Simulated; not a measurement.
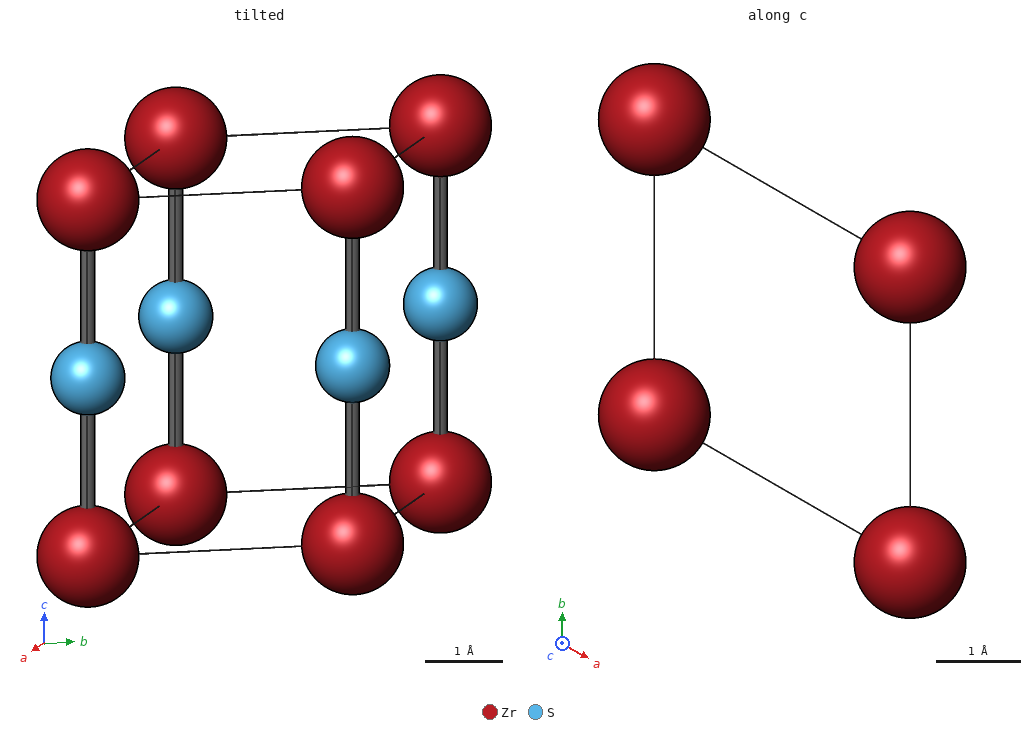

The figure gives a ball-and-stick picture of the atoms, viewed slightly off an axis and along the c axis. The lines enclose the conventional unit cell; boundary atoms appear with their images. Cell: a = 3.53 Å, b = 3.53 Å, c = 4.80 Å, α = 90.00°, β = 90.00°, γ = 120.00°.

Starting structure: a random cell made by a generator, so it need not be a real form of the compound. Earlier steps of the study, as a rule a relaxation of our own, may have changed the cell and positions, so they can lie some per cent off the listed ones. An electronic-structure calculation with the program was run on it.

Describe the crystal.

Answer. The material is ZrS. It is primitive hexagonal, space group P6/mmm (No. 191). The cell holds 2 atoms (1 Zr, 1 S), Z = 1. Around each Zr lie two S in a linear arrangement at about 2.4 Å. S bonds to two Zr in a linear arrangement at about 2.4 Å. Some metal-metal contacts may not be counted. The bonds build ZrS chains along [001].

Method used: unnamed code, DFT PBE, scalar-relativistic, plane waves, PAW. It ran with an energy cutoff of 420 eV, Brillouin-zone sampling on an 18×18×12 mesh, Gaussian smearing of 0.1 eV, no spin polarisation.

Classify it as metallic or gapped, with the value.

Answer. No gap: in this calculation bands cross the Fermi level.

What net charge does each kind of atom have (Bader)?

Answer. Zr +0.98 e; S -0.98 e.

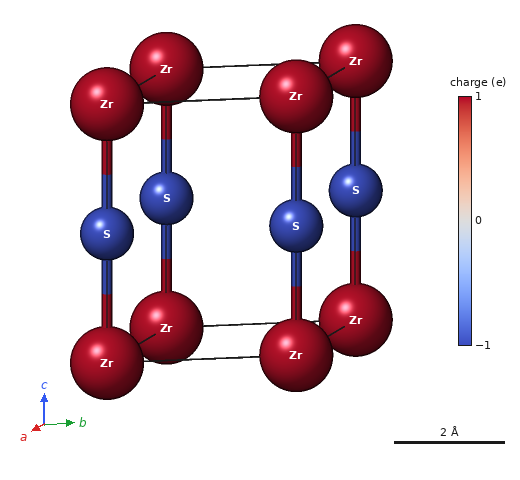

The atoms coloured by those charges. The run's cell of 2 atoms is drawn.

Does the calculation find this structure at rest?

Answer. Yes. All forces vanish to within 0.01 eV/Å. The pressure is 0.0 GPa, close to zero.

Time and hardware: the PBE single point behind this (2 atoms in its input) took 37 s on one thread of Arm Neoverse V2, with a peak memory of 0.47 GiB. Launch command: `dft run input.yaml --threads 1 --pin off --max-ram 2560MiB --backend cpu --events-out ev --progress --plain --runs-dir out`. The host was shared with other jobs. The program was a development build.
